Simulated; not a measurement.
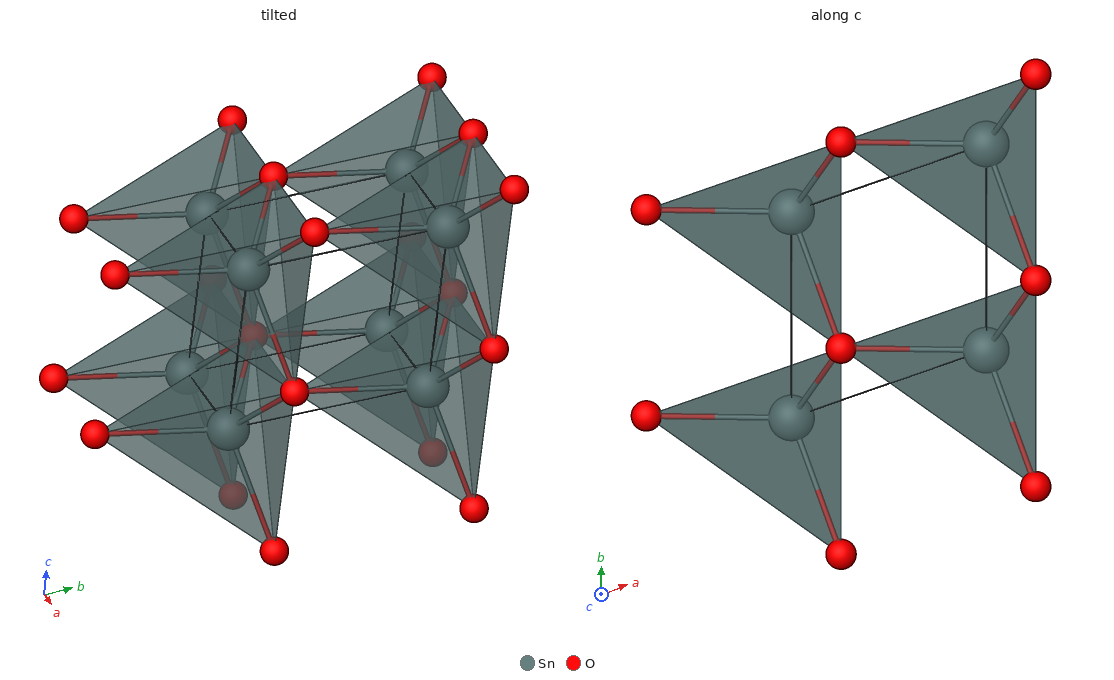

An orthographic polyhedral view of the structure, slightly off an axis and along the c axis. The frame is the simulation cell; atoms at its boundary are shown with their periodic copies. Some neighbours outside the box are added.

Full input:
```yaml
crystal:
  lattice:
    - [-0.0278043378, 2.6804103799, 2.6804103799]
    - [2.6804103799, -0.0278043378, 2.6804103799]
    - [2.6804103799, 2.6804103799, -0.0278043378]
  atoms:
    - { symbol: Sn, position: [-0.0023319328, -0.0023319328, -0.0023319328] }
    - { symbol: O, position: [0.2523319328, 0.2523319328, 0.2523319328] }
kpoints:
  mp_grid: { grid: [8, 8, 8] }
  band_path:
    path:
      - [0.0, 0.0, 0.0]
      - [-0.5, -0.5, 0.0]
      - [-0.375, -0.375, 0.25]
      - [-0.375, 0.0, 0.375]
      - [0.0, 0.0, 0.5]
      - [-0.5, -0.25, 0.25]
      - [-0.5, -0.4, 0.1]
    npoints: 1
hamiltonian:
  xc: r2scan
scf:
  occupations: { method: fermi_dirac, width: 0.02 }
  n_extra_bands: 4
output:
  forces: true
  stress: true
  eigenvalues: true
```

All computed values are from the program, DFT, r2SCAN, plane waves, PAW. Settings: 500 eV cutoff, an 8×8×8 sampling of the Brillouin zone, Fermi-Dirac smearing of 0.02 eV, no spin polarisation.

How large a gap does the method give, if there is one?

No gap: in this calculation bands cross the Fermi level.

Under what pressure is the structure?

The computed pressure is 0.8 GPa (compressed: it would expand).

Origin of the cell: a structure type filled with these elements by a generator (whether the compound takes this form wasn't checked). The cell was then strained or its atoms displaced on purpose. A calculation with the program used it as input.

Run time: the r2SCAN single point behind this (2 atoms in its input) needed 4.8 s of wall time on 4 threads (processor not recorded). The program was a development build.
